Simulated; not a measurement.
System: In$_{11}$Si$_{2}$Bi$_{11}$ (amorphous cell).

Input

```
crystal:
  lattice:
    - [9.838457, 0.070871, -0.0062]
    - [0.039829, 8.768272, 0.667487]
    - [0.025195, 0.645836, 8.682958]
  atoms:
    - { symbol: Bi, position: [0.5222365692, 0.7855826264, 0.0261971776] }
    - { symbol: Bi, position: [0.6161093745, 0.5300037246, 0.4346046464] }
    - { symbol: Bi, position: [0.0421105306, 0.7321986937, 0.8151976324] }
    - { symbol: Bi, position: [0.9358428614, 0.5879919185, 0.3942170963] }
    - { symbol: Bi, position: [0.0525224472, 0.2488372733, 0.7649916024] }
    - { symbol: Bi, position: [0.889812596, 0.0168223038, 0.5488238281] }
    - { symbol: Bi, position: [0.8539701015, 0.086658625, 0.178807277] }
    - { symbol: Bi, position: [0.2504245661, 0.8442879867, 0.4891310348] }
    - { symbol: Bi, position: [0.3921196305, 0.2346800934, 0.1031357501] }
    - { symbol: Bi, position: [0.2850804673, 0.4242265252, 0.5459563773] }
    - { symbol: Bi, position: [0.5274388375, 0.9600270698, 0.3420017549] }
    - { symbol: In, position: [0.156518551, 0.9710604237, 0.0533767747] }
    - { symbol: In, position: [0.8028662811, 0.4737614443, 0.7752224527] }
    - { symbol: In, position: [0.6407602027, 0.1226721175, 0.9040806954] }
    - { symbol: In, position: [0.1608312091, 0.1781492656, 0.3693908602] }
    - { symbol: In, position: [0.8381062046, 0.7459356081, 0.0749323431] }
    - { symbol: In, position: [0.6515761321, 0.7892520985, 0.674573224] }
    - { symbol: In, position: [0.2478722025, 0.6241986555, 0.1975823893] }
    - { symbol: In, position: [0.6147297019, 0.1955628347, 0.5547406453] }
    - { symbol: In, position: [0.3466794768, 0.0513529249, 0.7456395005] }
    - { symbol: In, position: [0.4022588888, 0.5300011353, 0.8418693531] }
    - { symbol: In, position: [0.67698095, 0.4199911754, 0.1114160654] }
    - { symbol: Si, position: [0.1301992768, 0.4497205258, 0.9778419909] }
    - { symbol: Si, position: [0.9778025878, 0.3754996309, 0.1906083889] }
basis:
  ecutwfc: 420
kpoints:
  mp_grid: { grid: [3, 3, 4] }
hamiltonian:
  xc: pbe
scf:
  occupations: { method: gaussian, width: 0.1 }
  n_extra_bands: 12
output:
  forces: true
  stress: true
  eigenvalues: true
  populations: true
  dos:
    method: { smearing: { sigma: 0.1, scheme: gaussian } }
    projected: true
    de: 0.02
  write_density: true
  write_potential: true
  elf: true
  volumetric_format: npy
```

Launched as:

```sh
dft run input.yaml --threads 2 --pin off --max-ram 5120MiB --backend cpu --events-out ev --progress --plain --runs-dir out
```

The calculation used an electronic-structure code, DFT PBE, scalar-relativistic, plane waves, PAW.

What will maps of the valence pseudo-density and electron localisation function show?

Answer. Si–Si (2.40 Å): ρ is about 0.51 e/Å³ halfway; the ELF peaks at about 0.90 between the atoms.
Si–Bi (2.79 Å): ρ at the midpoint is about 0.36 e/Å³; the ELF peaks at about 0.85 in the valence shell of Si, 0.9 Å from its nucleus, and is about 0.60 at the midpoint.
In–Si (2.79 Å): ρ is about 0.29 e/Å³ halfway; the ELF peaks at about 0.85 in the valence shell of Si, 0.9 Å from its nucleus, and is about 0.55 at the midpoint.

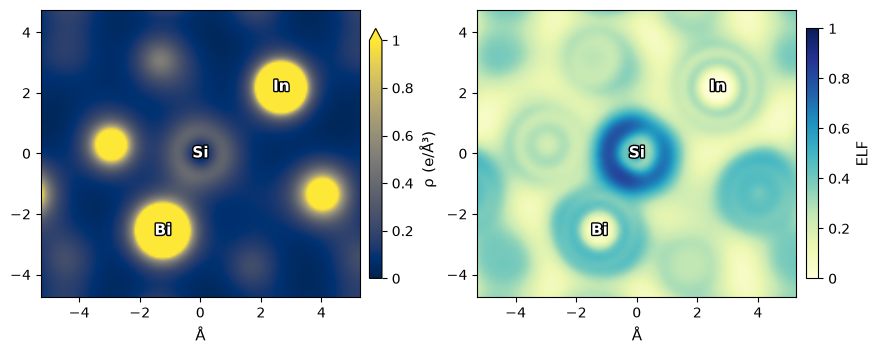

Computed valence pseudo-density and electron localisation function on the (001) plane of the calculation cell, in this order. Atoms just off the plane (Bi, 0.8 Å away and In, 0.7 Å away) can leave unmarked features too.

Core electrons are frozen (PAW), and the valence fields are smoothed inside the atomic spheres.

Time and hardware: the PBE single point behind this (24 atoms in its input) took 5 min of wall time on 2 threads of Arm Neoverse V1, with a peak memory of 2.7 GiB. The host was shared with other jobs. The program was a development build.
